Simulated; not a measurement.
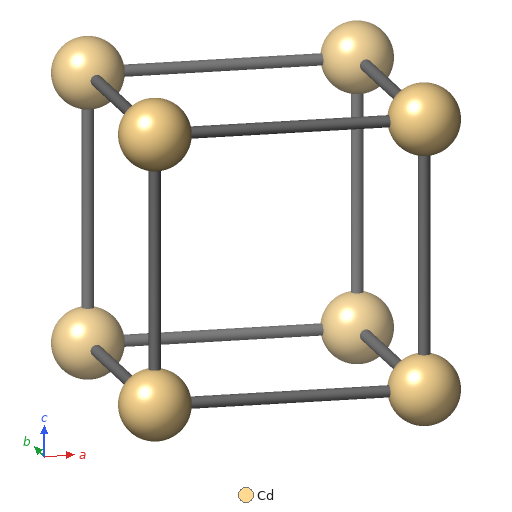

System: Cd, space group Pm-3m (No. 221). The picture shows the conventional cell.

Starting cell:
```
CELL_PARAMETERS angstrom
2.94064 0.00000 0.00000
0.00000 2.94064 0.00000
0.00000 0.00000 2.94064
ATOMIC_POSITIONS crystal
Cd 0.00000 0.00000 0.00000
```

Input of one of the runs behind the figure:
```
crystal:
  lattice:
    - [2.9008937457, 0.0, 0.0]
    - [0.0, 2.9008937457, 0.0]
    - [0.0, 0.0, 2.9008937457]
  atoms:
    - { symbol: Cd, position: [0.0, 0.0, 0.0] }
hamiltonian:
  xc: r2scan
  pseudopotentials:
    kind: paw
    paw:
      Cd: "pseudopotentials/Cd.paw"
basis:
  ecutwfc: 500
  fft_grid_basis: typed
kpoints:
  mp_grid: { grid: [12, 12, 12], shift: [0, 0, 0] }
magnetization:
  spin_polarized: false
scf:
  occupations: { method: fermi_dirac, width: 0.1 }
  lower_state_search: "off"
output:
  stress: true
```

Run as:
```bash
dft run input.yaml --threads 1 --pin off --max-ram 3584MiB --backend cpu --events-out ev --progress --plain --runs-dir out
```

Method: plane-wave DFT, scalar-relativistic PAW made under PBE with cores redone for the functional, no dispersion; the given relaxed cell is scaled uniformly, energy at zero smearing counts from the unscaled cell, pressure at the given Fermi-Dirac smearing is positive in compression. Level: r2SCAN, no spin polarisation.

- wave cutoff: 500 eV
- smearing width: 0.1 eV
- k mesh: 12×12×12

V(given) is 25.43 Å³/atom.

Predict the energy change per atom and pressure against V/V(given). The V/V(given) takes the values 0.88, 0.92, 0.96, 1.00, 1.04, 1.08, 1.12.

A third-order Birch–Murnaghan fit gives V0 = 25.51 Å³/atom, B0 = 37.5 GPa and B′ = 5.8. The energy change per atom is 60.56 meV at V/V(given) 0.88 and 31.51 meV at 1.12; the lowest computed point is at V/V(given) 1.00 (0.00 meV). The pressure falls from 7.27 GPa at V/V(given) 0.88 to −3.00 GPa at 1.12, and changes sign near 1.00.

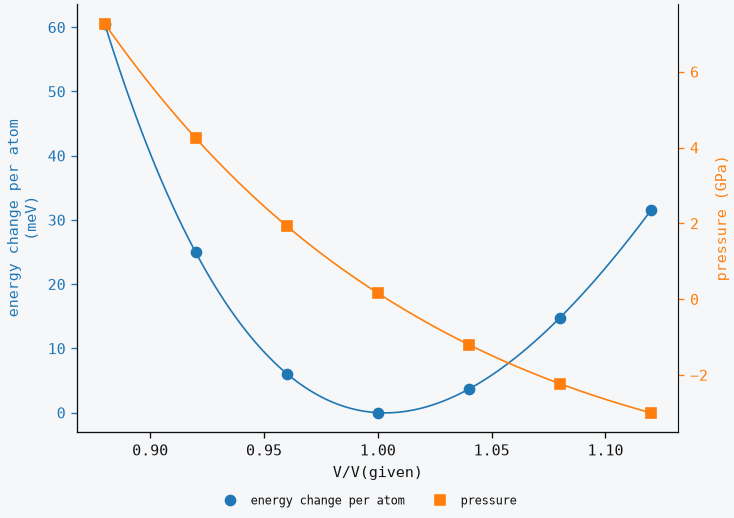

Run times: 7 timed runs behind this (r2SCAN equation of state) took 4 to 8.9 s of wall time each (median 4.7 s), on one thread of Intel Xeon Platinum 8259CL (Skylake/Cascade Lake). The hosts were shared, and the program was a development build.
